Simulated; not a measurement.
# Geometry relaxation, with input and output: Sr$_{9}$Ti$_{8}$O$_{24}$ (part 2 of 2)

The same run, continued: Sr$_{9}$Ti$_{8}$O$_{24}$ (defect cell, 41 atoms in the cell); DFT, PBEsol, PAW, plane waves; cutoff 420 eV, 1×1×1 k-mesh, Fermi–Dirac smearing of 0.01 eV.

### The program's output, continued
```
SCF iter   1: F=—  HF=-64744.767981 eV  |F-HF|=—  |Δ(HF+E_count)|=         —  Δρ=4.64e-3  dr2=2.35e-1  ethr=8.47e-5  ⟨swp⟩=4.0  Hψ=501  notcnv=0  defer=23
preconditioner: auto → Resta (q_TF=auto, 2.571 Å⁻¹)  ε∞=5.7  [insulator: Δε(μ)=0.066 eV  Ē_g=12.475 eV  σ=0.010 eV  W_gap=0.93  n_scr=146 (ndim 8)  ℏωp=26.9 eV  f_vac=0.000  D(μ)=13.60/eV (n_scr^D=92)  ε∞_Penn≈5.7]
SCF iter   2: F=—  HF=-64744.761827 eV  |F-HF|=—  |Δ(HF+E_count)|=   6.15e-3  Δρ=2.71e-3  dr2=4.26e-2  ethr=7.12e-5  ⟨swp⟩=1.0  Hψ=237  notcnv=0  defer=23
SCF iter   3: F=—  HF=-64744.760390 eV  |F-HF|=—  |Δ(HF+E_count)|=   1.44e-3  Δρ=1.11e-3  dr2=1.49e-2  ethr=1.29e-5  ⟨swp⟩=2.0  Hψ=184  notcnv=0  defer=23
SCF iter   4: F=—  HF=-64744.759846 eV  |F-HF|=—  |Δ(HF+E_count)|=   5.44e-4  Δρ=4.73e-4  dr2=2.88e-3  ethr=4.51e-6  ⟨swp⟩=1.0  Hψ=183  notcnv=0  defer=23
SCF iter   5: F=—  HF=-64744.760029 eV  |F-HF|=—  |Δ(HF+E_count)|=   1.83e-4  Δρ=3.01e-4  dr2=1.29e-3  ethr=8.73e-7  ⟨swp⟩=1.0  Hψ=183  notcnv=0  defer=23
SCF iter   6: F=—  HF=-64744.758710 eV  |F-HF|=—  |Δ(HF+E_count)|=   1.32e-3  Δρ=1.03e-4  dr2=1.35e-4  ethr=3.90e-7  ⟨swp⟩=1.0  Hψ=183  notcnv=0  defer=23
SCF iter   7: F=—  HF=-64744.758726 eV  |F-HF|=—  |Δ(HF+E_count)|=   1.59e-5  Δρ=3.55e-5  dr2=1.54e-5  ethr=4.08e-8  ⟨swp⟩=2.0  Hψ=193  notcnv=0  defer=23
SCF iter   8: F=—  HF=-64744.760339 eV  |F-HF|=—  |Δ(HF+E_count)|=   1.61e-3  Δρ=1.38e-5  dr2=1.24e-6  ethr=4.67e-9  ⟨swp⟩=2.0  Hψ=348  notcnv=0  defer=23
SCF iter   9: F=-64744.760339 eV  HF=-64744.760339 eV  |F-HF|=5.35e-8  |Δ(HF+E_count)|=   4.87e-8  Δρ=3.16e-6  dr2=7.22e-8  ethr=3.03e-11  ⟨swp⟩=12.0  Hψ=944  notcnv=0
SCF 28 converged in 9 iterations: F = -64744.760339 eV  dr2 = 7.22e-8
relax step  28: F+E_penalty+E_count = -64744.76033868 eV  Δ(F+E_penalty+E_count) = -2.333e-3 eV  max|allowed force component| = 2.794e-2 eV/Å  Δτ_max = 0.0325 Å  (9 SCF iters, accepted)
```

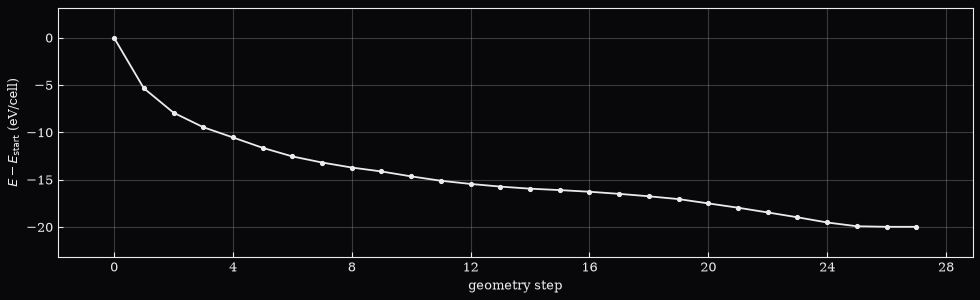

Fig. 1: Progress of the relaxation, step by step (the first geometry is step 0 here and step 1 in the log).

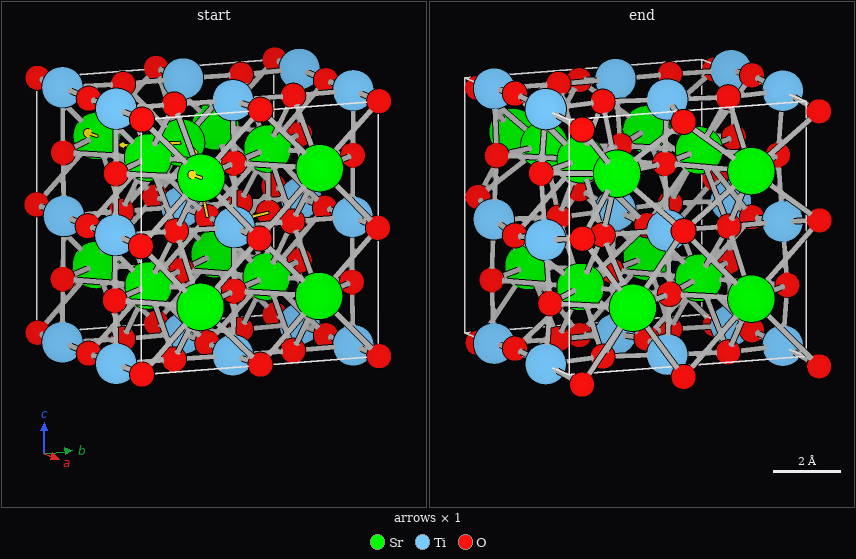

Fig. 2: Before (left) and after (right) the relaxation, at one scale (ball-and-stick view of the cell of the calculation (origin shifted), seen slightly off an axis). The yellow arrows give the displacements, at true length. The energy falls by 19.975 eV per cell of the calculation in 27 geometry steps. The largest force component goes from 11 to 0.028 eV/Å. The atom that moves furthest is O29 (2.47 Å). By element the largest moves are O 2.47 Å, Sr 1.95 Å, Ti 0.20 Å. The cell doesn't change. Distances before and after: Ti11–O29 4.360 → 2.011 Å, Ti14–O29 1.947 → 4.089 Å, Sr9–O27 4.760 → 2.622 Å, Sr9–O28 4.734 → 2.644 Å. New near contacts form: Sr4–O29 (4.79 → 2.92 Å), Sr5–O41 (4.38 → 2.77 Å), Sr9–O20 (3.86 → 2.28 Å), Sr9–O27 (4.76 → 2.62 Å). Near contacts open: Sr2–O20 (2.74 → 4.01 Å), Sr2–O33 (2.78 → 4.01 Å), Sr2–O34 (2.74 → 3.99 Å), Sr5–O29 (2.75 → 4.69 Å). Among the angles that change: O26–Sr9–O29 179.1° → 69.0°, Sr8–O29–Sr9 60.2° → 165.5°, O25–Ti10–O29 179.5° → 88.7°. (Atoms are counted from 1 in the order of the input.)

```
SCF converged after 9 iterations
Free energy (F): -64744.760339 eV
Harris-Foulkes:  -64744.760339 eV  (|F-HF|=5.35e-8)
Internal energy: -64744.753702 eV  (E = F + TS)
E sigma→0 (E₀):  -64744.757021 eV
Entropy (-TS):   -0.006636 eV (-0.162 meV/atom)
Fermi energy:    13.192661 eV
--- Per-component energies (eV) ---
  E_band       = -1418.391961
  E_kinetic    = 8664.689662
  E_local      = -18813.337021  (includes V_loc(G=0)·N_el)
  E_nonlocal   = 3031.031194
  E_hartree    = 6501.747309
  E_xc         = -4115.428958
  E_vxc        = -4734.620342  (∫ρ·V_xc dr)
  E_paw        = -35621.200324  (= ΣΔE_a)
  E_vpaw       = -2569.713905  (= ΣTr[D̂ρ^β])
  E_aug_tail   = 0.059847  (compensation charges beyond the density's cutoff)
  E_ewald      = -24395.486522
  E_core_change = 3.171111  (= ΣΔE_core)
  E_smearing   = -0.006636  (= −TS)
  E_closure    = -0.000000  (closes the sum)
  Σ components = -64744.760339   (vs F -64744.760339, Δ=0.00e0)
--- Forces (eV/Å), atoms counted from 1 ---
  atom   1  Sr    -0.00438174    -0.00439029    -0.00194479
  atom   2  Sr     0.00542281    -0.00603150    -0.01259239
  atom   3  Sr     0.00085341     0.00109064     0.00411184
  atom   4  Sr     0.00362530     0.00381508    -0.00812350
  atom   5  Sr     0.00328014    -0.00255111     0.00053736
  atom   6  Sr     0.00180318    -0.00454280    -0.00293630
  atom   7  Sr     0.00192193     0.01449709     0.01560624
  atom   8  Sr     0.00212009     0.00349311     0.00006848
  atom   9  Sr    -0.00856167    -0.00755499    -0.00162294
  atom  10  Ti     0.00729239     0.00883069     0.00659598
  atom  11  Ti     0.00411702     0.00826484    -0.00328723
  atom  12  Ti     0.01262387     0.01482399     0.01208361
  atom  13  Ti    -0.01138892     0.00989960     0.00858744
  atom  14  Ti     0.01442065    -0.01078844     0.02053289
  atom  15  Ti    -0.01918005     0.01564132     0.00911959
  atom  16  Ti     0.01341445     0.00324609     0.02794479
  atom  17  Ti    -0.02007462     0.01979316     0.01244975
  atom  18  O     -0.00759074    -0.00902057    -0.01676065
  atom  19  O      0.00513140    -0.00901210    -0.02231178
  atom  20  O      0.00378354    -0.00431630    -0.01146099
  atom  21  O      0.00033818     0.00510063     0.02419988
  atom  22  O      0.00080889    -0.00052586    -0.00087599
  atom  23  O      0.00203394     0.00417301     0.00656262
  atom  24  O      0.00448342     0.00243500     0.00623489
  atom  25  O      0.00336379     0.00575684    -0.00169077
  atom  26  O     -0.00461168    -0.00854686    -0.00137250
  atom  27  O     -0.00205773     0.00106341    -0.00526966
  atom  28  O     -0.00183077    -0.01013605    -0.00286914
  atom  29  O     -0.00817865    -0.00365841     0.00622707
  atom  30  O     -0.00761573    -0.01294173    -0.01407589
  atom  31  O      0.01361487    -0.00104074    -0.00203932
  atom  32  O     -0.01195540    -0.00477982    -0.00034300
  atom  33  O     -0.00932451     0.00336322     0.00033587
  atom  34  O      0.00367101     0.00354305     0.00207851
  atom  35  O     -0.01134670    -0.00876346     0.00459066
  atom  36  O      0.01088216     0.00557810     0.01074844
  atom  37  O     -0.01232810     0.00155442    -0.01886210
  atom  38  O      0.00936902    -0.00185702    -0.01071916
  atom  39  O     -0.01610351    -0.01461750    -0.01949580
  atom  40  O      0.01587731    -0.01095811    -0.01873519
  atom  41  O      0.01216343     0.00008526    -0.00119864
  max |Σ_I F_I| component: 1.14e-4 eV/Å
--- Band table (eV) ---
  k-point 0: bands = ["-45.0849", "-45.0727", "-45.0703", "-45.0650", "-45.0626", "-45.0621", "-45.0608", "-45.0566", "-22.6379", "-22.2438", "-21.7508", "-21.7467", "-21.6563", "-21.6286", "-21.6097", "-21.5903", "-21.5880", "-21.5708", "-21.5470", "-21.5451", "-21.5353", "-21.5318", "-21.5306", "-21.5238", "-21.5177", "-21.5157", "-21.4937", "-21.4862", "-21.4652", "-21.4634", "-21.4622", "-21.4610", "-21.4524", "-21.4461", "-21.4418", "-21.4415", "-21.4304", "-21.3997", "-21.2851", "-21.2759",
      "-21.1625", "-7.6920", "-7.1445", "-7.1241", "-6.9095", "-6.7495", "-6.7172", "-6.4951", "-6.3506", "-6.2499", "-6.1887", "-6.0152", "-6.0130", "-5.9396", "-5.8735", "-5.8429", "-5.8380", "-5.7719", "-5.7539", "-5.7443", "-5.6751", "-5.5849", "-5.5477", "-5.5061", "-5.3634", "-4.9143", "-4.5260", "-4.1820", "-4.1674", "-3.8636", "-3.7986", "-3.7453", "-3.7343", "-3.6977", "-3.6422", "-3.5603", "-3.5404", "-3.5089", "-3.4931", "-3.4346",
      "-3.4295", "-3.3836", "-3.3136", "-3.2988", "-3.1719", "-3.1103", "-3.0955", "-2.8274", "-2.8177", "-2.5952", "-2.5660", "-1.9068", "6.1999", "6.2226", "6.3523", "6.3572", "6.4817", "6.4848", "6.4983", "6.5851", "6.6367", "6.6522", "6.7335", "6.7998", "6.8356", "6.8445", "6.8912", "6.9027", "7.1101", "7.1705", "7.2292", "7.2949", "7.3127", "7.3620", "7.4142", "7.5235", "7.5552", "7.5764", "7.6537", "7.6676",
      "7.7026", "7.7304", "7.7563", "7.7900", "7.8383", "7.8934", "7.9389", "8.0079", "8.0612", "8.1253", "8.2321", "8.4237", "8.4519", "8.4784", "8.5822", "8.6959", "8.7858", "8.8243", "8.9240", "8.9421", "9.0957", "9.1750", "9.2263", "9.2711", "9.3481", "9.3620", "9.4098", "9.4300", "9.4681", "9.5030", "9.5043", "9.5522", "9.5588", "9.6668", "9.7231", "9.7448", "9.9133", "9.9369", "9.9861", "10.0054",
      "10.0114", "10.1636", "10.1995", "10.2406", "13.1607", "13.2246", "13.3321", "13.3419", "13.4410", "13.4703", "14.2144", "14.2414", "14.2621", "14.3421", "14.3713", "14.3852", "14.4117", "14.4176", "14.4566", "14.4670", "14.5036", "14.5324", "14.6502", "14.8427", "14.8994", "14.9054", "14.9296", "15.0599", "15.6005", "15.9417", "15.9833", "16.0017", "16.0773", "16.0850", "16.4579", "16.6295", "16.6541", "16.9967", "17.2154", "17.3025",
      "17.4041", "17.4508", "17.4805", "17.6475", "17.7302", "17.9418"]
--- Relaxed structure (28 steps of the walk, 28 accepted, 0 SCFs on fresh bases) ---
  F+E_penalty+E_count = -64744.76033868 eV   max|allowed force component| = 2.794e-2 eV/Å
  atoms:
    - { symbol: Sr, position: [1.0121354167196275, 1.0118401817727847, 0.9940977125671964] }
    - { symbol: Sr, position: [0.8585713645848906, 0.012772361974210989, 0.49465828756727676] }
    - { symbol: Sr, position: [0.011904308789610869, 0.5116384719797651, -0.006265228845296297] }
    - { symbol: Sr, position: [1.0115656950559058, 0.5116203305136479, 0.4941209630431996] }
    - { symbol: Sr, position: [0.5120436011636309, 0.011677588846231395, 0.993807813429986] }
    - { symbol: Sr, position: [0.512365659512091, 1.012092600900501, 0.49454454267552533] }
    - { symbol: Sr, position: [0.5103002702333349, 0.5113014907981742, 0.9931097250403017] }
    - { symbol: Sr, position: [0.5118980877167145, 0.5116684120713032, 0.4937630804627302] }
    - { symbol: Sr, position: [0.16626069892272732, 0.010706270373364158, 0.4929786321922694] }
    - { symbol: Ti, position: [0.26420643961900014, 0.26749181481279266, 0.23752080356092575] }
    - { symbol: Ti, position: [0.2646609732417713, 0.26777760319998034, 0.7499683688169214] }
    - { symbol: Ti, position: [0.2636873998399291, 0.7547766286676196, 0.23707748181506433] }
    - { symbol: Ti, position: [0.26527779552657044, 0.755183413397816, 0.7497864276325368] }
    - { symbol: Ti, position: [0.7584867911185282, 0.26867051415235055, 0.23727058376090907] }
    - { symbol: Ti, position: [0.7589868921929878, 0.2683506125629866, 0.7506164607375587] }
    - { symbol: Ti, position: [0.7577741297751996, 0.7553414061791791, 0.23721293663473905] }
    - { symbol: Ti, position: [0.7597853725757487, 0.755358259891057, 0.7503954255992782] }
    - { symbol: O, position: [0.23188185195443156, 0.2645627742266363, 0.9943295086043307] }
    - { symbol: O, position: [0.23377387490512327, 0.7586514281359039, -0.005764914980122774] }
    - { symbol: O, position: [0.30193657795146767, 0.750488549366965, 0.4940884806108071] }
    - { symbol: O, position: [0.7911748561807675, 0.2646046906061147, -0.0064390943793666425] }
    - { symbol: O, position: [0.7235513607573049, 0.2735580214735909, 0.49389387276210844] }
    - { symbol: O, position: [0.793979341632397, 0.7594389244759562, 0.99360216906945] }
    - { symbol: O, position: [0.7251344259814088, 0.7503439986048512, 0.4935164001187177] }
    - { symbol: O, position: [1.012892684180788, 0.22578453862663692, 0.27948771030983677] }
    - { symbol: O, position: [1.0121708455795217, 0.22582673786288807, 0.7075946934205071] }
    - { symbol: O, position: [1.0138115336250417, 0.7983814161398014, 0.28046752815859094] }
    - { symbol: O, position: [0.01248190028744109, 0.797369410284327, 0.708093243261899] }
    - { symbol: O, position: [0.3002254936302843, 0.2727274858869136, 0.4941398614307559] }
    - { symbol: O, position: [0.5118890779663905, 0.28943799490712313, 0.7717848176978597] }
    - { symbol: O, position: [0.513091475487936, 0.7334827940091998, 0.21574004588253742] }
    - { symbol: O, position: [0.5125589310188534, 0.7342095708316653, 0.7719847577873548] }
    - { symbol: O, position: [0.30218281018085713, 1.0117448191301581, 0.23259044697415396] }
    - { symbol: O, position: [0.2995489311083199, 0.011965884759108439, 0.7553301602897653] }
    - { symbol: O, position: [0.23402402472508935, 0.5119311298655781, 0.24109278981928428] }
    - { symbol: O, position: [0.23147620438813693, 0.5120133496510088, 0.7461751400746481] }
    - { symbol: O, position: [0.7251208478219261, 0.011524599550620379, 0.2326941572759561] }
    - { symbol: O, position: [0.7233549420734006, 1.011832741675121, 0.75548059352788] }
    - { symbol: O, position: [0.7944506224464233, 0.511639536960683, 0.24156205188769228] }
    - { symbol: O, position: [0.7904454719227182, 0.5116113362184018, 0.7474414780580229] }
    - { symbol: O, position: [0.512624017605701, 0.290099304656981, 0.21600408564620496] }
--- Löwdin populations: 41 sites ---
  site symbol       q [e]
     0     Sr      8.2744
     1     Sr      8.2415
     2     Sr      8.2718
     3     Sr      8.2744
     4     Sr      8.2713
     5     Sr      8.2543
     6     Sr      8.2621
     7     Sr      8.2713
     8     Sr      8.2410
     9     Ti     10.8926
    10     Ti     10.8913
    11     Ti     10.8883
    12     Ti     10.8932
    13     Ti     10.8921
    14     Ti     10.8907
    15     Ti     10.8882
    16     Ti     10.8923
    17      O      6.8244
    18      O      6.8194
    19      O      6.9539
    20      O      6.8191
    21      O      6.9542
    22      O      6.8243
    23      O      6.9542
    24      O      6.9181
    25      O      6.9205
    26      O      6.9216
    27      O      6.9173
    28      O      6.9548
    29      O      6.8413
    30      O      6.8379
    31      O      6.8420
    32      O      6.9545
    33      O      6.9543
    34      O      6.8181
    35      O      6.8251
    36      O      6.9542
    37      O      6.9539
    38      O      6.8251
    39      O      6.8191
    40      O      6.8409
  spilling = 0.009882 (of n_electrons = 330.000000)
```

The run was set up as follows.

### The input
```yaml
crystal:
  lattice:
    - [7.782821, 0.000000, 0.000000]
    - [0.000000, 7.782821, 0.000000]
    - [0.000000, 0.000000, 7.782821]
  atoms:
    - { symbol: Sr, position: [0.997644, 0.999683, 0.996348] }
    - { symbol: Sr, position: [0.998018, 0.002722, 0.502201] }
    - { symbol: Sr, position: [0.001091, 0.498444, 0.003475] }
    - { symbol: Sr, position: [0.999314, 0.502141, 0.504379] }
    - { symbol: Sr, position: [0.498415, 0.000282, 0.997936] }
    - { symbol: Sr, position: [0.503563, 0.996262, 0.500843] }
    - { symbol: Sr, position: [0.502841, 0.497199, 0.997814] }
    - { symbol: Sr, position: [0.498250, 0.502489, 0.498538] }
    - { symbol: Sr, position: [0.249339, 0.247577, 0.499618] }
    - { symbol: Ti, position: [0.252254, 0.247995, 0.248669] }
    - { symbol: Ti, position: [0.251969, 0.254464, 0.751300] }
    - { symbol: Ti, position: [0.252306, 0.751829, 0.248056] }
    - { symbol: Ti, position: [0.245792, 0.748331, 0.752203] }
    - { symbol: Ti, position: [0.749096, 0.252059, 0.249733] }
    - { symbol: Ti, position: [0.751632, 0.244967, 0.748535] }
    - { symbol: Ti, position: [0.752621, 0.748652, 0.255320] }
    - { symbol: Ti, position: [0.748753, 0.753654, 0.750121] }
    - { symbol: O, position: [0.247535, 0.250522, 0.999597] }
    - { symbol: O, position: [0.250703, 0.747509, 0.001140] }
    - { symbol: O, position: [0.245054, 0.751346, 0.495925] }
    - { symbol: O, position: [0.751779, 0.249460, 0.000563] }
    - { symbol: O, position: [0.748064, 0.251495, 0.501427] }
    - { symbol: O, position: [0.749662, 0.747646, 0.999354] }
    - { symbol: O, position: [0.752948, 0.750651, 0.496921] }
    - { symbol: O, position: [0.998915, 0.247391, 0.246714] }
    - { symbol: O, position: [0.999071, 0.251940, 0.751657] }
    - { symbol: O, position: [0.996716, 0.748690, 0.252017] }
    - { symbol: O, position: [0.002227, 0.751038, 0.749444] }
    - { symbol: O, position: [0.499009, 0.248715, 0.248596] }
    - { symbol: O, position: [0.496793, 0.248833, 0.753790] }
    - { symbol: O, position: [0.498077, 0.744079, 0.249404] }
    - { symbol: O, position: [0.497161, 0.748843, 0.749132] }
    - { symbol: O, position: [0.249188, 0.996893, 0.249108] }
    - { symbol: O, position: [0.250697, 0.002616, 0.747698] }
    - { symbol: O, position: [0.254190, 0.494715, 0.247604] }
    - { symbol: O, position: [0.255740, 0.497292, 0.750184] }
    - { symbol: O, position: [0.753221, 0.004112, 0.252881] }
    - { symbol: O, position: [0.750673, 0.997479, 0.750005] }
    - { symbol: O, position: [0.745578, 0.498957, 0.253729] }
    - { symbol: O, position: [0.753832, 0.498399, 0.748684] }
    - { symbol: O, position: [0.503962, 0.504128, 0.248891] }
  symmetry: { detect: false }
kpoints:
  mp_grid: { grid: [1, 1, 1], shift: [0.25, 0.25, 0.25] }
hamiltonian:
  xc: pbesol
scf:
  occupations: { method: fermi_dirac, width: 0.01 }
relax:
  f_tol: 0.03
  max_steps: 80
  escape_saddle: false
  adjacent_minimum: "off"
output:
  forces: true
  eigenvalues: true
  populations: true
```

Launch command:
```bash
dft run in.yaml --threads 8 --pin off --max-ram 118750MiB --runs-dir r --events-out ev --progress --plain --backend cuda --devices 0,
```

### Summary

```tsv
quantity	value
outcome	converged
electrons treated	330
free energy	−64744.7603 eV
Fermi energy	13.193 eV
largest force (length of the vector) at the end	0.031 eV/Å
hardware	1 × NVIDIA GB300 Max-Q, 8 threads of Arm Neoverse-V2, 125 GiB of memory available, shared host
wall time	22 s (CPU time 38 s)
peak memory	1.8 GiB
```

### Remarks

The k-point mesh may be coarse for a cell of this size, so the results may not be converged.
